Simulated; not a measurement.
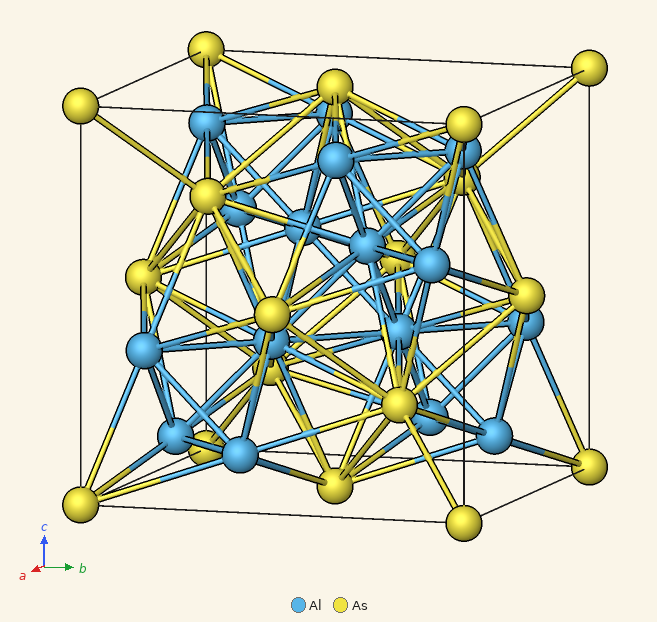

View slightly off an axis, drawn as a ball-and-stick model. The frame is the conventional unit cell; atoms at its boundary are shown with their periodic copies. Cell: a = 7.59 Å, b = 7.59 Å, c = 7.59 Å, α = 90.00°, β = 90.00°, γ = 90.00°.

Provenance: a structure type filled with these elements by a generator (whether the compound takes this form wasn't checked). Earlier steps of the study may have refined or changed the cell and positions. The program was used for an electronic-structure calculation on it.

**Explain the picture.**

Formula: Al2As. The symmetry is that of Fd-3m (No. 227), on a face-centred cubic lattice. This arrangement goes by the name cubic Laves phase (C15, MgCu₂ type). Atoms per cell: 24 (16 Al, 8 As). Every Al atom has six Al and six As (about 2.7 Å to Al, 3.1 Å to As) as neighbours. Each As atom has twelve Al and four As (about 3.1 Å to Al, 3.3 Å to As) around it. The bonds build a three-dimensional framework.

Computational set-up: unnamed code, DFT PBE, scalar-relativistic, plane waves, PAW, 420 eV cutoff, k-points about 0.14 Å⁻¹ apart, Gaussian smearing of 0.1 eV, no spin polarisation.

**How large a gap does the method give, if there is one?**

No gap: in this calculation bands cross the Fermi level.

**Predict the Bader charges.**

Al +0.27 e; As -0.54 e.

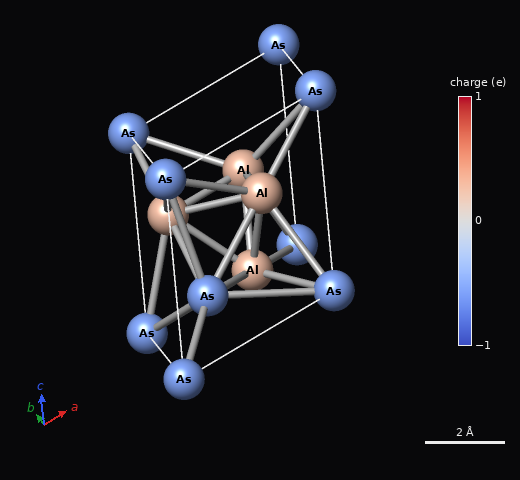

The atoms coloured by those charges. The run's cell of 6 atoms is drawn, so axes and origin can differ from the first picture.

**Is this an equilibrium geometry for the method given?**

Yes. All forces vanish to within 0.01 eV/Å. The pressure is 0.0 GPa, close to zero.

The PBE single point behind this (6 atoms in its input) took 49 s on one thread of Arm Neoverse V2, with a peak memory of 0.46 GiB. The command was `dft run input.yaml --threads 1 --pin off --max-ram 2048MiB --backend cpu --events-out ev --progress --plain --runs-dir out`. The host was shared, so the time is rough. The program was a development build.
